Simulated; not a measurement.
System: ZnSe (zincblende type before straining), space group R3m, 2 atoms in the primitive cell, relaxed with r2SCAN, then under −2 % epitaxial 111 strain; a = 3.926 Å, c = 9.941 Å (hexagonal axes). Run without spin-orbit coupling: r2SCAN, built-in PAW set, 8×8×8 k mesh, 500 eV cutoff, fixed occupations. Run with it: r2SCAN, built-in PAW set, 8×8×8 k mesh, 500 eV cutoff, fixed occupations. Neither carries moments.

Without spin-orbit coupling the direct gap is 1.89 eV at Γ.

### What does spin-orbit coupling change near the gap?

Without it a twofold level lies 0.225 eV above a single one. The coupling mixes them into three pairs, the lower two 0.121 and 0.482 eV under the top one. The vertical gap goes from 1.89 to 1.77 eV at Γ. The smallest gap over all k points computed narrows from 1.89 eV (valence top at Γ, conduction bottom at Γ) to 1.77 eV.

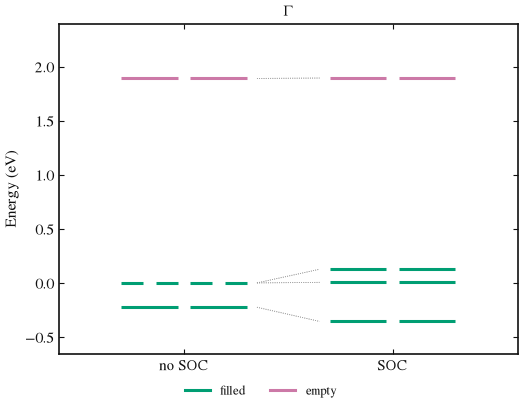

Levels at Γ, each bar one state with spin counted. Zero is the valence top without spin-orbit coupling, and the two sets are aligned on the mean of the six top valence states at Γ.

The PAW data sets were made with another functional. LDA, GGA and most meta-GGA functionals understate gaps.

Of two timed runs behind this (inputs of 2 atoms), the shorter took 5.8 s of wall time and the longer 14 s, on 2 threads of AMD EPYC 7R13 (Zen 3), plus one NVIDIA H100 GPU for one of the runs. Of these: r2SCAN single point, 5.8 s on 2 threads. The hosts were shared, so the times are rough. The program was a development build.
